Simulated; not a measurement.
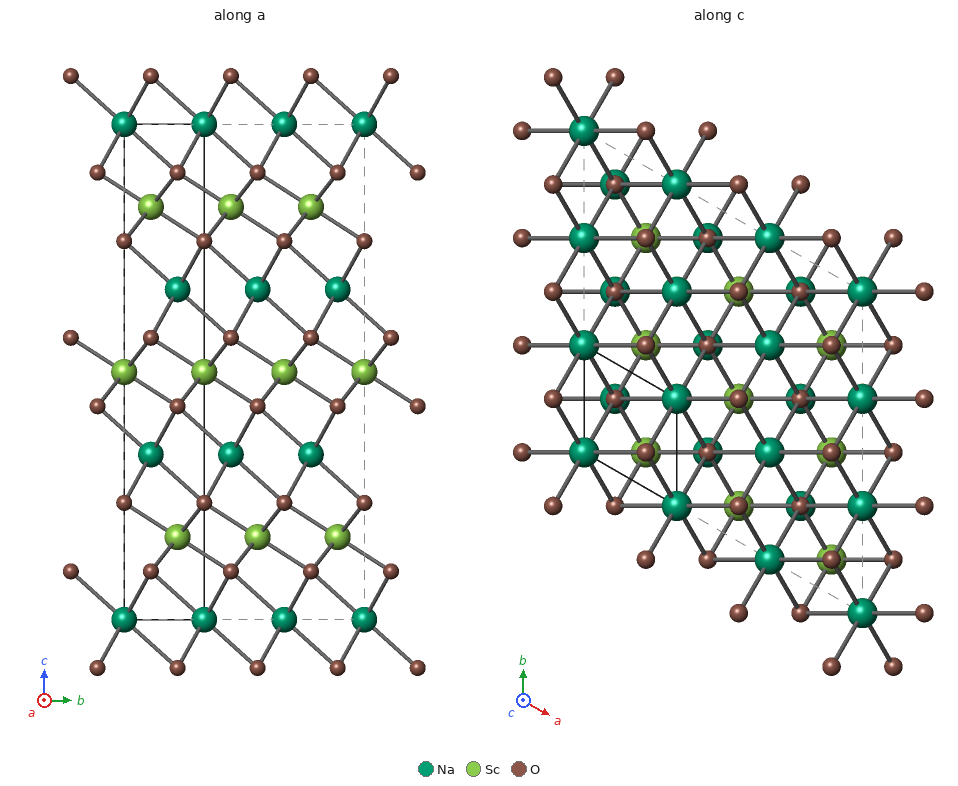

View along the a axis and along the c axis, drawn as a ball-and-stick model. A block of 3×3×1 cells is shown, with one conventional unit cell in solid outline. Some atoms of the next cells are drawn as well.

NaScO2, space group R-3m (No. 166), a = 3.06 Å, b = 3.06 Å, c = 16.41 Å, α = 90.00°, β = 90.00°, γ = 120.00°.

Method: DFT, HSE06, plane waves, PAW; 420 eV cutoff, k-points about 0.40 Å⁻¹ apart, no spin polarisation.

### What is the band gap, if any?

An insulator at this level, with a gap of 5.70 eV, indirect; the smallest direct gap is 6.44 eV.

### State the hydrostatic pressure.

The computed pressure is 7.3 GPa (compressed: it would expand). The stress isn't hydrostatic: its largest component is 11.0 GPa in size.

The starting point was a structure type filled with these elements by a generator (whether the compound takes this form wasn't checked). The cell was then strained or its atoms displaced on purpose. The program was used for an electronic-structure calculation on it.

At this level of theory the cell isn't at rest (compressed, at 7 GPa), so its distances can differ from those at equilibrium, the more so the softer the solid.

The HSE06 single point behind this (4 atoms in its input) needed 1.7 min (wall time) on 2 threads of Intel Xeon Platinum 8488C (Sapphire Rapids). Command: `dft run input.yaml --threads 2 --pin off --max-ram 2211MiB --backend cpu --events-out ev --progress --plain --runs-dir out`. The host was shared with other jobs. The program was a development build.
